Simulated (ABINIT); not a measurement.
## Geometry relaxation, with input and output: AlGa3N4 (part 4 of 4)

The same run, continued: AlGa3N4 (Pm, 8 atoms in the cell); Kohn-Sham DFT of a periodic cell, LDA, PseudoDojo NC SR LDA v0.4.1 standard (ABINIT 10.8.3); cutoff 1142.88 eV, 8×5×5 k-mesh, fermi-dirac of 0.05 eV. The structure was built on a prototype by a generator; it need not be a known phase. The run did not end well.

Geometry of the input (Å; fractional positions):
```
3.1525  0.0000  0.0000
0.0000  5.4603  0.0000
0.0000  0.0000  5.1125
Al 0.0000  0.0000  0.0000
Ga 0.5000  0.5000  0.0000
Ga 0.0000  0.6667  0.5000
Ga 0.5000  0.1667  0.5000
N  0.0000  0.0000  0.3785
N  0.5000  0.5000  0.3785
N  0.0000  0.6667  0.8785
N  0.5000  0.1667  0.8785
```

**What the program printed, continued**
```
---OUTPUT-----------------------------------------------------------------------

 Cartesian coordinates (xcart) [bohr]
  0.00000000000000E+00  6.29322906370844E-03 -1.95039552257589E-03
  2.96264349638526E+00  5.12691256105757E+00 -1.32838999650265E-03
  0.00000000000000E+00  6.85464906812380E+00  4.81337587502533E+00
  2.96264349638526E+00  1.69719428346555E+00  4.81525367417284E+00
  0.00000000000000E+00  3.30391691425411E-03  3.55069574272469E+00
  2.96264349638526E+00  5.12808908599125E+00  3.64303392105827E+00
  0.00000000000000E+00  6.91246218366376E+00  8.46132418373994E+00
  2.96264349638526E+00  1.63882399569932E+00  8.48635400684558E+00
 Reduced coordinates (xred)
  0.00000000000000E+00  6.13201942523822E-04 -2.02971506500139E-04
  5.00000000000000E-01  4.99557970918304E-01 -1.38241354478584E-04
  0.00000000000000E+00  6.67905789117381E-01  5.00912836087227E-01
  5.00000000000000E-01  1.65371833906858E-01  5.01108252718091E-01
  0.00000000000000E+00  3.21928258013237E-04  3.69509699792914E-01
  5.00000000000000E-01  4.99672609582725E-01  3.79119042588725E-01
  0.00000000000000E+00  6.73539004497525E-01  8.80543303489322E-01
  5.00000000000000E-01  1.59684328576671E-01  8.83148078184700E-01
 Cartesian forces (fcart) [Ha/bohr]; max,rms= 1.06420E-03 4.14975E-04 (free atoms)
 -0.00000000000000E+00  1.29264053101054E-04 -1.06971159372195E-04
 -0.00000000000000E+00 -4.58204846322924E-05  8.16268230103461E-05
 -0.00000000000000E+00  9.52910757477886E-04 -1.94736277160434E-04
 -0.00000000000000E+00 -9.84109778090604E-04 -7.35498948734145E-05
 -0.00000000000000E+00  4.32970126334032E-04 -1.62968003634287E-05
 -0.00000000000000E+00 -4.24670373244168E-04  1.06420201110237E-03
 -0.00000000000000E+00 -3.31972942958043E-04 -5.52750600272705E-05
 -0.00000000000000E+00  2.71428642012136E-04 -6.98999642315974E-04
 Gradient of E wrt nuclear positions in reduced coordinates (gred)
  0.00000000000000E+00 -1.32662380768094E-03  1.02790817234309E-03
  0.00000000000000E+00  4.70250965635103E-04 -7.84369160315438E-04
  0.00000000000000E+00 -9.77962602238052E-03  1.87126148692475E-03
  0.00000000000000E+00  1.00998183924032E-02  7.06756273925260E-04
  0.00000000000000E+00 -4.44352829599360E-03  1.56599352338761E-04
  0.00000000000000E+00  4.35834877560305E-03 -1.02261389953712E-02
  0.00000000000000E+00  3.40700449249999E-03  5.31149575850578E-04
  0.00000000000000E+00 -2.78564450008625E-03  6.71683329430424E-03
 Scale of Primitive Cell (acell) [bohr]
  1.87955178200492E+00  1.87955178200492E+00  1.87955178200492E+00
 Real space primitive translations (rprimd) [bohr]
  5.92528699277052E+00  0.00000000000000E+00  0.00000000000000E+00
  0.00000000000000E+00  1.02628981209791E+01  0.00000000000000E+00
  0.00000000000000E+00  0.00000000000000E+00  9.60920848550016E+00
 Unitary Cell Volume (ucvol) [Bohr^3]=  5.84341894428462E+02
 Angles (23,13,12)= [degrees]
  9.00000000000000E+01  9.00000000000000E+01  9.00000000000000E+01
 Lengths [Bohr]
  5.92528699277052E+00  1.02628981209791E+01  9.60920848550016E+00
 Stress tensor in cartesian coordinates (strten) [Ha/bohr^3]
  1.16666481874486E-05  0.00000000000000E+00  0.00000000000000E+00
  0.00000000000000E+00  1.62580026113815E-05 -2.25737695375728E-06
  0.00000000000000E+00 -2.25737695375728E-06 -1.62860556306571E-05
 Total energy (etotal) [Ha]= -2.73167510496995E+02

 Difference of energy with previous step (new-old):
           Absolute (Ha)=-7.55449E-06
           Relative     =-2.76552E-08

--- Iteration: ( 7/60) Internal Cycle: (1/1)
--------------------------------------------------------------------------------

---SELF-CONSISTENT-FIELD CONVERGENCE--------------------------------------------

--- !BeginCycle
iteration_state: {dtset: 1, itime: 7, icycle: 1, }
solver: {iscf: 7, nstep: 100, nline: 4, wfoptalg: 0, }
tolerances: {tolvrs: 1.00E-10, }
...

     iter   Etot(hartree)      deltaE(h)  residm     vres2
 ETOT  1  -273.16734129615    -2.732E+02 5.483E-01 3.516E+00
 ETOT  2  -273.16746724616    -1.260E-04 1.660E-01 3.963E-01
 ETOT  3  -273.16749558423    -2.834E-05 4.579E-03 2.372E-01
 ETOT  4  -273.16752005998    -2.448E-05 3.787E-03 4.666E-03
 ETOT  5  -273.16752031831    -2.583E-07 2.123E-03 5.795E-04
 ETOT  6  -273.16752036472    -4.642E-08 5.611E-05 9.186E-05
 ETOT  7  -273.16752037550    -1.078E-08 1.553E-04 3.017E-06
 ETOT  8  -273.16752037579    -2.898E-10 5.804E-06 3.180E-07
 ETOT  9  -273.16752037581    -2.251E-11 9.053E-06 3.136E-08
 ETOT 10  -273.16752037581     5.684E-14 3.401E-07 4.177E-09
 ETOT 11  -273.16752037582    -9.095E-13 4.189E-07 5.617E-10
 ETOT 12  -273.16752037582    -5.855E-12 2.139E-08 5.626E-11

 At SCF step   12       vres2   =  5.63E-11 < tolvrs=  1.00E-10 =>converged.

 Cartesian components of stress tensor (hartree/bohr^3)
  sigma(1 1)=  8.88037305E-06  sigma(3 2)= -2.22702647E-06
  sigma(2 2)=  1.39557662E-05  sigma(3 1)=  0.00000000E+00
  sigma(3 3)= -1.78156693E-05  sigma(2 1)=  0.00000000E+00

--- !ResultsGS
iteration_state: {dtset: 1, itime: 7, icycle: 1, }
comment   : Summary of ground state results
lattice_vectors:
- [  5.9246217,   0.0000000,   0.0000000, ]
- [  0.0000000,  10.2617457,   0.0000000, ]
- [  0.0000000,   0.0000000,   9.6081295, ]
lattice_lengths: [   5.92462,   10.26175,    9.60813, ]
lattice_angles: [ 90.000,  90.000,  90.000, ] # degrees, (23, 13, 12)
lattice_volume:   5.8414507E+02
convergence: {deltae: -5.855E-12, res2:  5.626E-11, residm:  2.139E-08, diffor: null, }
etotal    :  -2.73167520E+02
entropy   :   0.00000000E+00
fermie    :   2.53187062E-01
cartesian_stress_tensor: # hartree/bohr^3
- [  8.88037305E-06,   0.00000000E+00,   0.00000000E+00, ]
- [  0.00000000E+00,   1.39557662E-05,  -2.22702647E-06, ]
- [  0.00000000E+00,  -2.22702647E-06,  -1.78156693E-05, ]
pressure_GPa:  -4.9236E-02
xred      :
- [  0.0000E+00,   6.7914E-04,  -2.2715E-04, Al]
- [  5.0000E-01,   4.9953E-01,  -1.3890E-04, Ga]
- [  0.0000E+00,   6.6835E-01,   5.0085E-01, Ga]
- [  5.0000E-01,   1.6491E-01,   5.0110E-01, Ga]
- [  0.0000E+00,   5.0100E-04,   3.6935E-01,  N]
- [  5.0000E-01,   4.9950E-01,   3.7959E-01,  N]
- [  0.0000E+00,   6.7351E-01,   8.8055E-01,  N]
- [  5.0000E-01,   1.5969E-01,   8.8293E-01,  N]
cartesian_forces: # hartree/bohr
- [ -0.00000000E+00,  -1.55500296E-10,  -3.55681155E-04, ]
- [ -0.00000000E+00,  -1.07676852E-05,   4.31725947E-04, ]
- [ -0.00000000E+00,  -1.52897204E-04,  -1.11025064E-04, ]
- [ -0.00000000E+00,   1.42230644E-04,  -2.15170705E-05, ]
- [ -0.00000000E+00,   1.39898208E-04,  -5.13227473E-05, ]
- [ -0.00000000E+00,  -1.38799778E-04,   3.08841876E-04, ]
- [ -0.00000000E+00,  -4.33754191E-05,   8.01378786E-05, ]
- [ -0.00000000E+00,   6.37113911E-05,  -2.81159666E-04, ]
force_length_stats: {min:   9.11235786E-05, max:   4.31860205E-04, mean:   2.48421312E-04, }
...

 Integrated electronic density in atomic spheres:
 ------------------------------------------------
 Atom  Sphere_radius  Integrated_density
    1        2.00000          1.14396905
    2        2.00000         10.94611316
    3        2.00000         10.96221026
    4        2.00000         10.95666374
    5        2.00000          5.31448255
    6        2.00000          5.29858682
    7        2.00000          5.30305819
    8        2.00000          5.31433916

---OUTPUT-----------------------------------------------------------------------

 Cartesian coordinates (xcart) [bohr]
  0.00000000000000E+00  6.96916491987698E-03 -2.18247363045438E-03
  2.96231082888340E+00  5.12603367832938E+00 -1.33455876391677E-03
  0.00000000000000E+00  6.85845055776679E+00  4.81225423340936E+00
  2.96231082888340E+00  1.69228591310971E+00  4.81460985855019E+00
  0.00000000000000E+00  5.14117733092814E-03  3.54873816561877E+00
  2.96231082888340E+00  5.12571939649546E+00  3.64718347648195E+00
  0.00000000000000E+00  6.91138986411098E+00  8.46042281446932E+00
  2.96231082888340E+00  1.63866552116793E+00  8.48327552076227E+00
 Reduced coordinates (xred)
  0.00000000000000E+00  6.79140285222146E-04 -2.27148648666910E-04
  5.00000000000000E-01  4.99528424765760E-01 -1.38898915230955E-04
  0.00000000000000E+00  6.68351247464229E-01  5.00852349786685E-01
  5.00000000000000E-01  1.64912087878534E-01  5.01097519790134E-01
  0.00000000000000E+00  5.01004163202641E-04  3.69347453982832E-01
  5.00000000000000E-01  4.99497798219139E-01  3.79593497288065E-01
  0.00000000000000E+00  6.73510146130482E-01  8.80548375311777E-01
  5.00000000000000E-01  1.59686817893432E-01  8.82926851404405E-01
 Cartesian forces (fcart) [Ha/bohr]; max,rms= 4.31726E-04 1.57807E-04 (free atoms)
 -0.00000000000000E+00 -1.55500295916058E-10 -3.55681154628062E-04
 -0.00000000000000E+00 -1.07676852045670E-05  4.31725947177493E-04
 -0.00000000000000E+00 -1.52897204492319E-04 -1.11025063882474E-04
 -0.00000000000000E+00  1.42230643797416E-04 -2.15170705397828E-05
 -0.00000000000000E+00  1.39898207861208E-04 -5.13227472699863E-05
 -0.00000000000000E+00 -1.38799778381692E-04  3.08841876449984E-04
 -0.00000000000000E+00 -4.33754191496916E-05  8.01378785850440E-05
 -0.00000000000000E+00  6.37113910699421E-05 -2.81159665892216E-04
 Gradient of E wrt nuclear positions in reduced coordinates (gred)
  0.00000000000000E+00  1.59570449715584E-09  3.41743059173389E-03
  0.00000000000000E+00  1.10495247637092E-04 -4.14807880578459E-03
  0.00000000000000E+00  1.56899223486144E-03  1.06674319070387E-03
  0.00000000000000E+00 -1.45953470122927E-03  2.06738800047036E-04
  0.00000000000000E+00 -1.43559983672751E-03  4.93115601684568E-04
  0.00000000000000E+00  1.42432803270973E-03 -2.96739274166033E-03
  0.00000000000000E+00  4.45107522113950E-04 -7.69975114705103E-04
  0.00000000000000E+00 -6.53790095069927E-04  2.70141847798065E-03
 Scale of Primitive Cell (acell) [bohr]
  1.87934073204339E+00  1.87934073204339E+00  1.87934073204339E+00
 Real space primitive translations (rprimd) [bohr]
  5.92462165776680E+00  0.00000000000000E+00  0.00000000000000E+00
  0.00000000000000E+00  1.02617457269486E+01  0.00000000000000E+00
  0.00000000000000E+00  0.00000000000000E+00  9.60812949257186E+00
 Unitary Cell Volume (ucvol) [Bohr^3]=  5.84145073854285E+02
 Angles (23,13,12)= [degrees]
  9.00000000000000E+01  9.00000000000000E+01  9.00000000000000E+01
 Lengths [Bohr]
  5.92462165776680E+00  1.02617457269486E+01  9.60812949257186E+00
 Stress tensor in cartesian coordinates (strten) [Ha/bohr^3]
  8.88037305409387E-06  0.00000000000000E+00  0.00000000000000E+00
  0.00000000000000E+00  1.39557662482866E-05 -2.22702646594463E-06
  0.00000000000000E+00 -2.22702646594463E-06 -1.78156693429327E-05
 Total energy (etotal) [Ha]= -2.73167520375822E+02

 Difference of energy with previous step (new-old):
           Absolute (Ha)=-9.87883E-06
           Relative     =-3.61640E-08

--- Iteration: ( 8/60) Internal Cycle: (1/1)
--------------------------------------------------------------------------------

---SELF-CONSISTENT-FIELD CONVERGENCE--------------------------------------------

--- !BeginCycle
iteration_state: {dtset: 1, itime: 8, icycle: 1, }
solver: {iscf: 7, nstep: 100, nline: 4, wfoptalg: 0, }
tolerances: {tolvrs: 1.00E-10, }
...

     iter   Etot(hartree)      deltaE(h)  residm     vres2
 ETOT  1  -273.16751160712    -2.732E+02 1.182E+00 2.014E-01
 ETOT  2  -273.16752045582    -8.849E-06 1.839E+00 4.412E-03
 ETOT  3  -273.16752079722    -3.414E-07 4.139E-01 3.415E-03
 ETOT  4  -273.16752112398    -3.268E-07 2.238E-02 2.564E-04
 ETOT  5  -273.16752115104    -2.705E-08 4.320E-02 3.446E-05
 ETOT  6  -273.16752115330    -2.261E-09 3.222E-03 3.516E-06
 ETOT  7  -273.16752115378    -4.858E-10 1.108E-03 3.724E-07
 ETOT  8  -273.16752115382    -3.945E-11 1.138E-04 4.704E-08
 ETOT  9  -273.16752115382     3.524E-12 3.305E-05 8.508E-09
 ETOT 10  -273.16752115382    -5.002E-12 2.482E-06 2.026E-10
```

**Trajectory as extended XYZ (Å, eV, eV/Å), 7 frames, from step=0 to step=6**
```
8
Lattice="3.1525 0.0000 0.0000 0.0000 5.4603 0.0000 0.0000 0.0000 5.1125" Properties=species:S:1:pos:R:3:forces:R:3 step=0 energy=-7433.19103
Al    0.0000    0.0000    0.0000    0.0000   0.0561  -0.0565
Ga    1.5762    2.7301    0.0000    0.0000  -0.0372   0.0303
Ga    0.0000    3.6402    2.5562    0.0000  -0.0218   0.1006
Ga    1.5762    0.9100    2.5562    0.0000   0.0200   0.1189
N     0.0000    0.0000    1.9351    0.0000  -0.0030  -0.9193
N     1.5762    2.7301    1.9351    0.0000  -0.0006  -0.0454
N     0.0000    3.6402    4.4913    0.0000   0.8117   0.2235
N     1.5762    0.9100    4.4913    0.0000  -0.8252   0.5478
8
Lattice="3.1427 0.0000 0.0000 0.0000 5.4433 0.0000 0.0000 0.0000 5.0966" Properties=species:S:1:pos:R:3:forces:R:3 step=1 energy=-7433.22591
Al    0.0000    0.0006   -0.0006    0.0000   0.0427  -0.0247
Ga    1.5713    2.7213    0.0003    0.0000  -0.0342   0.0065
Ga    0.0000    3.6286    2.5493    0.0000   0.0360   0.0797
Ga    1.5713    0.9074    2.5495    0.0000  -0.0388   0.0932
N     0.0000    0.0000    1.9196    0.0000   0.0081  -0.7502
N     1.5713    2.7216    1.9286    0.0000  -0.0097  -0.0044
N     0.0000    3.6372    4.4796    0.0000   0.6392   0.1778
N     1.5713    0.8987    4.4830    0.0000  -0.6434   0.4222
8
Lattice="3.1280 0.0000 0.0000 0.0000 5.4179 0.0000 0.0000 0.0000 5.0728" Properties=species:S:1:pos:R:3:forces:R:3 step=2 energy=-7433.25980
Al    0.0000    0.0020   -0.0015    0.0000   0.0279   0.0219
Ga    1.5640    2.7074    0.0006    0.0000  -0.0219  -0.0425
Ga    0.0000    3.6127    2.5400    0.0000   0.1472   0.0239
Ga    1.5640    0.9021    2.5407    0.0000  -0.1520   0.0290
N     0.0000    0.0002    1.8861    0.0000   0.0324  -0.2421
N     1.5640    2.7086    1.9193    0.0000  -0.0302   0.0864
N     0.0000    3.6412    4.4646    0.0000   0.1533   0.0440
N     1.5640    0.8734    4.4759    0.0000  -0.1566   0.0794
8
Lattice="3.1304 0.0000 0.0000 0.0000 5.4221 0.0000 0.0000 0.0000 5.0767" Properties=species:S:1:pos:R:3:forces:R:3 step=3 energy=-7433.26384
Al    0.0000    0.0024   -0.0014    0.0000   0.0221   0.0176
Ga    1.5652    2.7092    0.0002    0.0000  -0.0148  -0.0333
Ga    0.0000    3.6171    2.5425    0.0000   0.1317   0.0086
Ga    1.5652    0.9012    2.5433    0.0000  -0.1356   0.0134
N     0.0000    0.0005    1.8824    0.0000   0.0332  -0.1289
N     1.5652    2.7104    1.9216    0.0000  -0.0314   0.0882
N     0.0000    3.6479    4.4691    0.0000   0.0629   0.0184
N     1.5652    0.8701    4.4818    0.0000  -0.0680   0.0161
8
Lattice="3.1353 0.0000 0.0000 0.0000 5.4305 0.0000 0.0000 0.0000 5.0846" Properties=species:S:1:pos:R:3:forces:R:3 step=4 energy=-7433.26643
Al    0.0000    0.0032   -0.0011    0.0000   0.0098   0.0007
Ga    1.5677    2.7129   -0.0006    0.0000  -0.0036  -0.0048
Ga    0.0000    3.6260    2.5470    0.0000   0.0732  -0.0099
Ga    1.5677    0.8991    2.5479    0.0000  -0.0753  -0.0040
N     0.0000    0.0014    1.8794    0.0000   0.0273  -0.0059
N     1.5677    2.7138    1.9268    0.0000  -0.0266   0.0689
N     0.0000    3.6576    4.4772    0.0000  -0.0195  -0.0045
N     1.5677    0.8673    4.4908    0.0000   0.0146  -0.0405
8
Lattice="3.1355 0.0000 0.0000 0.0000 5.4309 0.0000 0.0000 0.0000 5.0850" Properties=species:S:1:pos:R:3:forces:R:3 step=5 energy=-7433.26664
Al    0.0000    0.0033   -0.0010    0.0000   0.0066  -0.0055
Ga    1.5678    2.7130   -0.0007    0.0000  -0.0024   0.0042
Ga    0.0000    3.6273    2.5471    0.0000   0.0490  -0.0100
Ga    1.5678    0.8981    2.5481    0.0000  -0.0506  -0.0038
N     0.0000    0.0017    1.8789    0.0000   0.0223  -0.0008
N     1.5678    2.7137    1.9278    0.0000  -0.0218   0.0547
N     0.0000    3.6579    4.4775    0.0000  -0.0171  -0.0028
N     1.5678    0.8672    4.4908    0.0000   0.0140  -0.0359
8
Lattice="3.1352 0.0000 0.0000 0.0000 5.4303 0.0000 0.0000 0.0000 5.0844" Properties=species:S:1:pos:R:3:forces:R:3 step=6 energy=-7433.26691
Al    0.0000    0.0037   -0.0012    0.0000   0.0000  -0.0183
Ga    1.5676    2.7126   -0.0007    0.0000  -0.0006   0.0222
Ga    0.0000    3.6293    2.5465    0.0000  -0.0079  -0.0057
Ga    1.5676    0.8955    2.5478    0.0000   0.0073  -0.0011
N     0.0000    0.0027    1.8779    0.0000   0.0072  -0.0026
N     1.5676    2.7124    1.9300    0.0000  -0.0071   0.0159
N     0.0000    3.6574    4.4771    0.0000  -0.0022   0.0041
N     1.5676    0.8671    4.4892    0.0000   0.0033  -0.0145
```

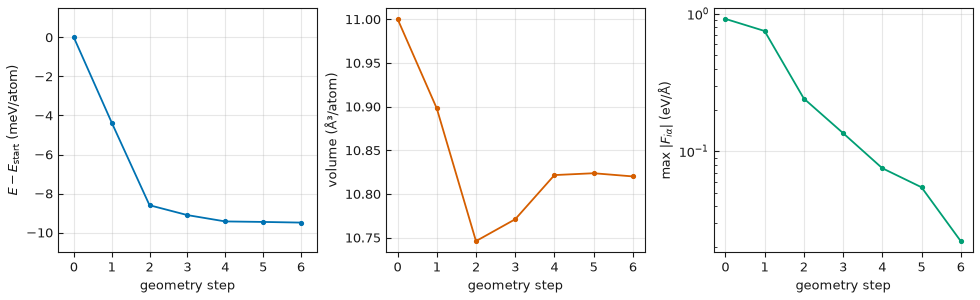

Progress of the relaxation, step by step (steps are counted from 0).

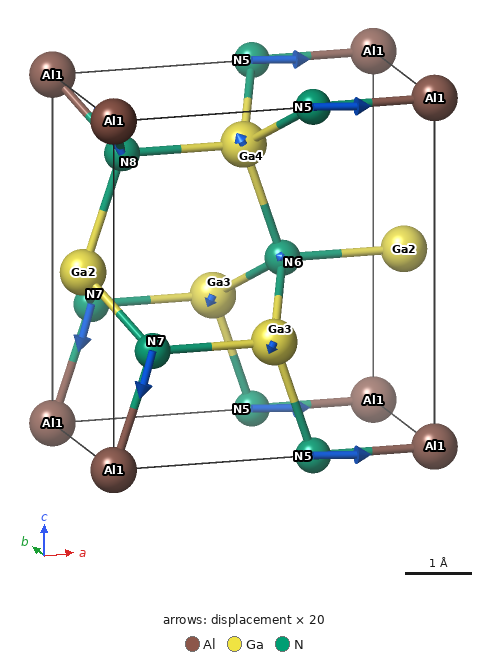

The starting structure with the displacements (without the part carried along by the change of the cell) as blue arrows, magnified 20 times (ball-and-stick view of the cell of the calculation, set on other vectors, seen slightly off an axis). The run was cut off at its time limit before it had confirmed the relaxation, so the last structure need not be the relaxed one. The energy falls by 9.5 meV per atom in 6 geometry steps. The largest force component goes from 0.92 to 0.022 eV/Å. The largest move relative to the cell is that of N5, 0.047 Å. By element the largest moves are N 0.047 Å, Ga 0.011 Å, Al 0.004 Å. The drawn cell changes as follows: a 5.112 → 5.084 Å (−0.5 %), b 3.152 → 3.135 Å (−0.5 %), c 5.460 → 5.430 Å (−0.5 %); the volume changes by −1.6 %. Distances before and after: Al1–N5 1.935 → 1.879 Å, Al1–N7 1.923 → 1.877 Å, Al1–N8 1.923 → 1.886 Å, Ga2–N8 1.923 → 1.939 Å. Among the angles that change: N8–Al1–N8 110.1° → 112.5°, Al1–N8–Al1 110.1° → 112.5°. The space group stays Pm (No. 6). (Atoms are counted from 1 in the order of the input.)

**Outcome**

```tsv
quantity	value
outcome	stopped at the time limit
space group (tolerance 0.01 Å)	Pm (6)
electrons treated	62
free energy	−7433.2669 eV
Fermi energy	6.890 eV
gap on the k-point mesh	2.68 eV
pressure	−0.05 GPa
final volume	86.56 Å³
largest force (length of the vector) at the end	0.022 eV/Å
final cell	a = 3.135 Å, b = 5.430 Å, c = 5.084 Å, α = 90.00°, β = 90.00°, γ = 90.00°
wall time	2.5 h
peak memory	0.45 GiB
```

The run was cut off by its time limit, so the output is incomplete.

Hardware: one thread of Intel Xeon 6975P-C (Granite Rapids). The host was shared with other jobs.
